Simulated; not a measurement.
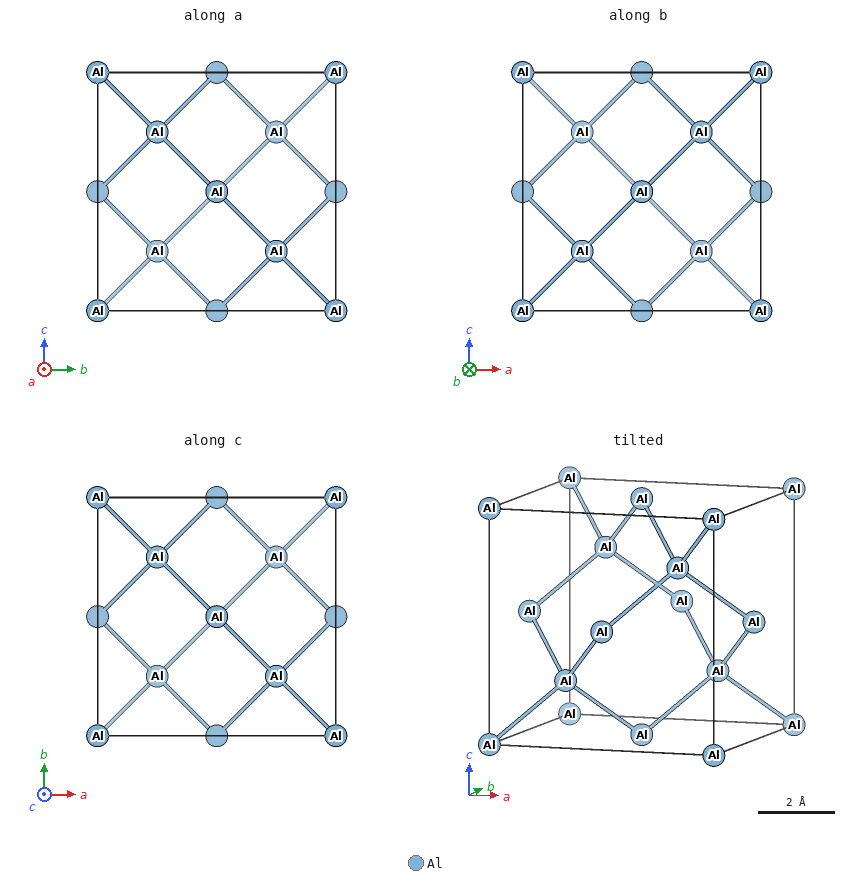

Crystal structure, ball-and-stick style, seen along the a axis, along the b axis, along the c axis and slightly off an axis. The lines enclose the conventional unit cell; boundary atoms appear with their images.

Lattice parameters: a = 6.280 Å, b = 6.280 Å, c = 6.280 Å, α = 90.00°, β = 90.00°, γ = 90.00°. Put a along x and b in the xy plane.

### Reconstruct the structure as a POSCAR file.

```
Al
1.0
     6.280    0.000    0.000
     0.000    6.280    0.000
     0.000    0.000    6.280
Al
8
Direct
  0.7500 0.7500 0.2500
  0.0000 0.5000 0.5000
  0.7500 0.2500 0.7500
  0.0000 0.0000 0.0000
  0.2500 0.7500 0.7500
  0.5000 0.5000 0.0000
  0.2500 0.2500 0.2500
  0.5000 0.0000 0.5000
```

Provenance: a structure type filled with this element by a generator (whether the element takes this form wasn't checked). Earlier steps of the study may have refined or changed the cell and positions. The program was used for an electronic-structure calculation on it.

Time and hardware: the PBE equation of state behind this (2 atoms in its input) needed 3.2 s of wall time on one thread (processor not recorded). The program was a development build.
